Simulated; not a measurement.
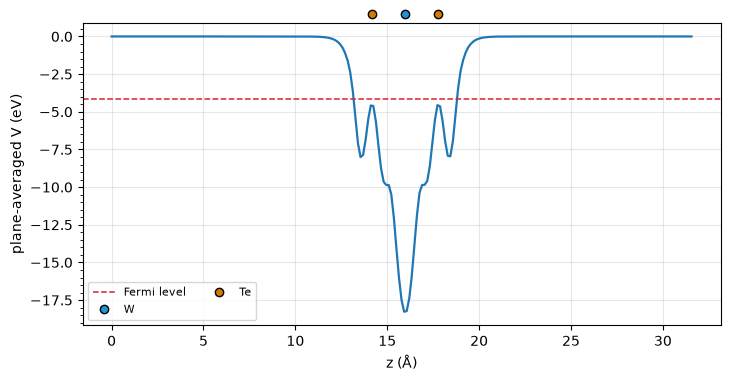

Te$_{2}$W (slab). Plane average of the electrostatic potential (local pseudopotential plus Hartree) felt by an electron across the slab. Circles mark the heights of the atoms.

Started from the 2H monolayer prototype, which need not be the ambient phase; changed on purpose from its base cell (hydrostatic strain -1.0%); not relaxed (largest force 0.3 eV/Å).

The calculation used DFT, PBE, plane waves, PAW.

```
CELL_PARAMETERS angstrom
3.52477 0.00000 0.00000
-1.76239 3.05254 0.00000
0.00000 0.00000 31.69871
ATOMIC_POSITIONS crystal
W 0.33333 0.66667 0.28392
Te 0.66667 0.33333 0.34090
Te 0.66667 0.33333 0.22694
```

### How far above the Fermi level of the calculation is the vacuum level?

4.1 eV. The slab has a gap, so where the Fermi level lies in it, or at its edge, is a convention, and this isn't a work function in the metallic sense.

### What are the slab's thickness and the vacuum gap?

The outermost nuclei are 3.6 Å apart, in 3 atomic planes; the rest of the cell's height, 28.1 Å, is vacuum.

Cost: the PBE single point behind this (3 atoms in its input) took 8.1 s (wall time) on 2 threads of AMD EPYC 7R13 (Zen 3), with a peak memory of 0.78 GiB. The host was shared with other jobs. The program was a development build.
